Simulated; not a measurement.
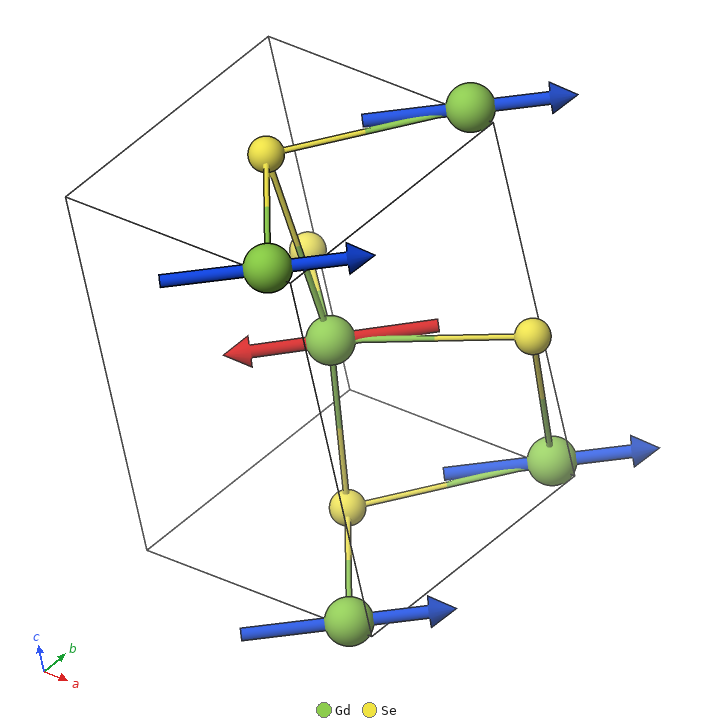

A ball-and-stick rendering, viewed from a general direction. The frame is the simulation cell; atoms at its boundary are shown with their periodic copies. Arrows are the site magnetic moments above 0.25 μB (those induced on non-metal atoms are left out); longer means larger, in their computed directions (spin part only); red points roughly along the largest moment (counted as +), blue roughly against it and purple across it.

This is the state reached for GdSe. All computed values are from DFT, PAW plane waves, PBE, spin-orbit. Settings: a cutoff energy of 420 eV, a 4×5×3 grid in reciprocal space, Fermi-Dirac smearing of 0.1 eV, spinor wavefunctions.

Question: Describe the spin arrangement.

Answer: Antiferromagnetic (within this cell). Site moments: 1 Gd +6.5 μB and 1 Gd −6.5 μB. The net spin moment of the whole cell is 0.3 μB.

The geometry is that of a known structure type with the cell strained and the atoms shaken on purpose, without relaxation. It was run through an electronic-structure code as a DFT input.

At this level of theory the cell isn't at rest (compressed, at 12 GPa and force components up to 4.5 eV/Å), so its distances can differ from those at equilibrium, the more so the softer the solid, and its magnetic state may change on relaxation.

Time and hardware: the run behind this (4 atoms in its input) took 1.9 min (wall time) on 2 threads (processor not recorded). The program was a development build.
